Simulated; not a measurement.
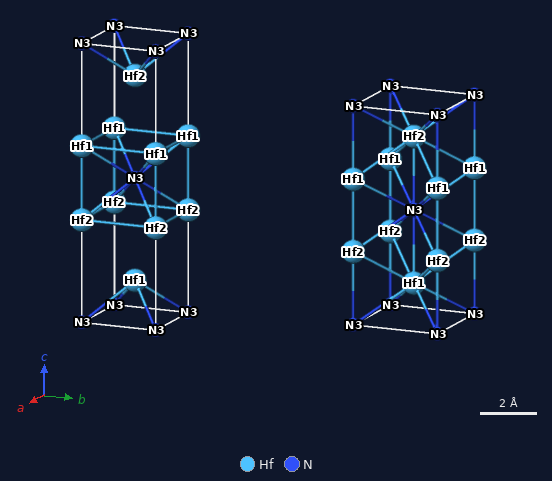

Two geometries of solid Hf2N (built on the MoSi2 (C11b)_139 type) (coarse preliminary run), drawn at one scale. One is the start of a relaxation, the other its converged end. A ball-and-stick model of the conventional cell (2 times the calculation's cell), seen slightly off an axis. Lengths and directions refer to the drawn axes.

Method: DFT r2SCAN, scalar-relativistic, plane waves, PAW. Settings: plane-wave cutoff 500 eV; k-point mesh 8 × 8 × 8; occupations gaussian; smearing width 0.1 eV; no spin polarisation; cell and atoms relaxed; force threshold 0.04 eV/Å; at most 70 steps.

Which geometry has the lower energy?

The left one is the relaxed one. Case: MoSi2 (C11b) type (I4/mmm, No. 139). After 9 accepted moves (11 points after the start) the energy has fallen by 1004 meV per atom. Largest force component: 3.9 eV/Å at the start, 0.0013 eV/Å at the end. Pressure: 6.60 GPa at the start and 0.05 GPa at the end. The SCF was repeated twice at an unchanged geometry on a basis and grid sized afresh for the cell, which shifted the energy by 6.1 meV per atom at most. The largest moves relative to the cell, 0.33 Å, are those of Hf1 and Hf2. Hf2 goes along +c. N stays in place. The volume changes by −1.8 %, with a = b 3.323 → 2.917 Å (−12.2 %), c 8.151 → 10.387 Å (+27.4 %). Near-neighbour distances that change, for instance: Hf1–N3 2.730 → 3.814 Å, Hf1–Hf2 2.728 → 3.190 Å, Hf1–Hf1 3.323 → 2.917 Å, Hf1–N3 (another image) 2.707 → 2.481 Å. Near contacts open: Hf1–N3 (2.73 → 3.81 Å), Hf2–N3 (2.73 → 3.81 Å). Among the angles between lasting bonds that change: N3–Hf1–N3 120.4° → 112.4°, Hf2–Hf1–N3 60.2° → 56.2°, N3–Hf1–N3 75.7° → 72.0°. The space group stays I4/mmm (No. 139). The run took 74 s on 1 thread of Intel(R) Xeon(R) 6975P-C (Granite Rapids) (shared host), peak memory 0.57 GiB.
